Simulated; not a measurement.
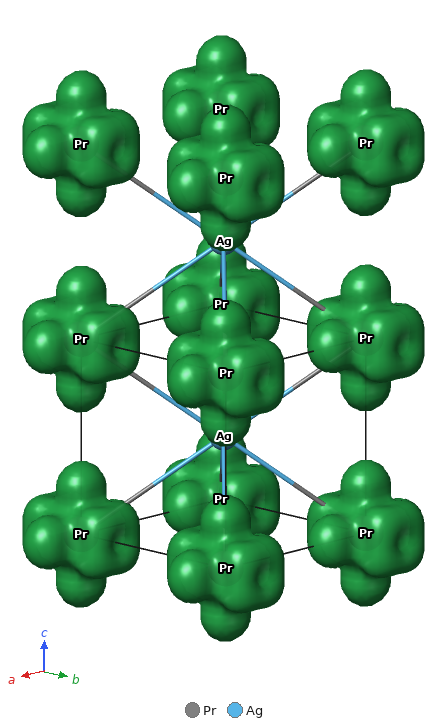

*PrAg. Isosurfaces of the spin density (up minus down) at +0.05 (green) and −0.05 e/Å³ (red), seen at an oblique angle. Sticks mark near contacts.*

Space group Pm-3m; started from the CsCl prototype; the SCF solution may not be the lowest one; Hubbard U of 6 eV on Pr f only; spin-polarised.

Method: DFT PBE+U, scalar-relativistic, plane waves, PAW.

In a PAW calculation such maps are meaningful between the atoms, not at the nuclei.

**Describe the spin distribution.**

The spin density sits on Pr: +2.2 μB in one cell of 2 atoms: parallel moments, as they must be, since the calculation's own cell holds one magnetic site. The cell of the calculation (2 atoms) carries 2.5 μB of net spin moment. Only one sign reaches the isovalue.

Timing: the PBE+U single point behind this (2 atoms in its input) took 7.7 s on 4 threads of Intel Xeon 6975P-C (Granite Rapids), with a peak memory of 1.1 GiB. The host was shared, and the program was a development build.
